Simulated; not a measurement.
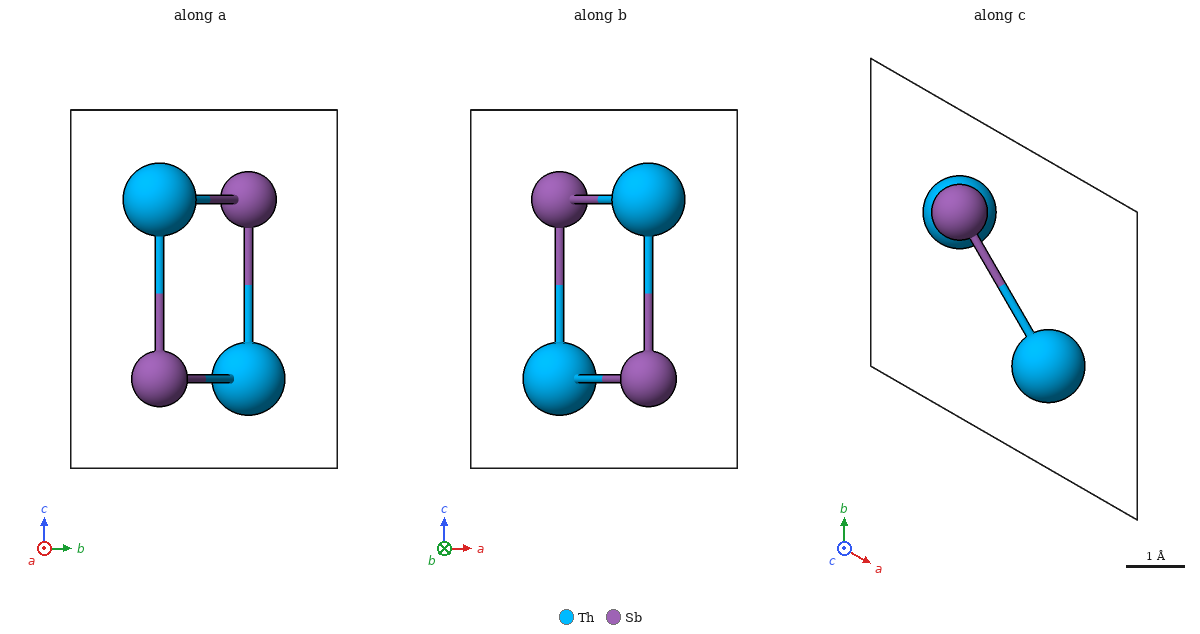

The crystal in a ball-and-stick representation, seen along the a axis, along the b axis and along the c axis. The lines enclose the conventional unit cell; boundary atoms appear with their images.

Lattice parameters: a = 5.3148 Å, b = 5.3148 Å, c = 6.1907 Å, α = 90.000°, β = 90.000°, γ = 120.000°.

Set out the cell and atoms as a CIF with its space group and independent sites.

```cif
data_structure
_symmetry_space_group_name_H-M 'P 63/m m c'
_symmetry_Int_Tables_number 194
_cell_length_a 5.3148
_cell_length_b 5.3148
_cell_length_c 6.1907
_cell_angle_alpha 90.000
_cell_angle_beta 90.000
_cell_angle_gamma 120.000
_cell_volume 151.44
loop_
_atom_site_label
_atom_site_type_symbol
_atom_site_symmetry_multiplicity
_atom_site_Wyckoff_symbol
_atom_site_fract_x
_atom_site_fract_y
_atom_site_fract_z
_atom_site_occupancy
Th1 Th 2 c 0.6667 0.3333 0.7500 1
Sb1 Sb 2 d 0.6667 0.3333 0.2500 1
```

The model was built from a structure type filled with these elements by a generator (whether the compound takes this form wasn't checked). It was relaxed at fixed volume with the program, DFT PBE, scalar-relativistic, plane waves, PAW.

Cost: the PBE fixed-volume relaxation behind this (4 atoms in its input) took 24 s on 2 threads of Arm Neoverse V2, with a peak memory of 0.52 GiB. Command: `dft run input.yaml --threads 2 --pin off --max-ram 3072MiB --backend cpu --events-out ev --progress --plain --runs-dir out`. The host was shared, so the time is rough. The program was a development build.
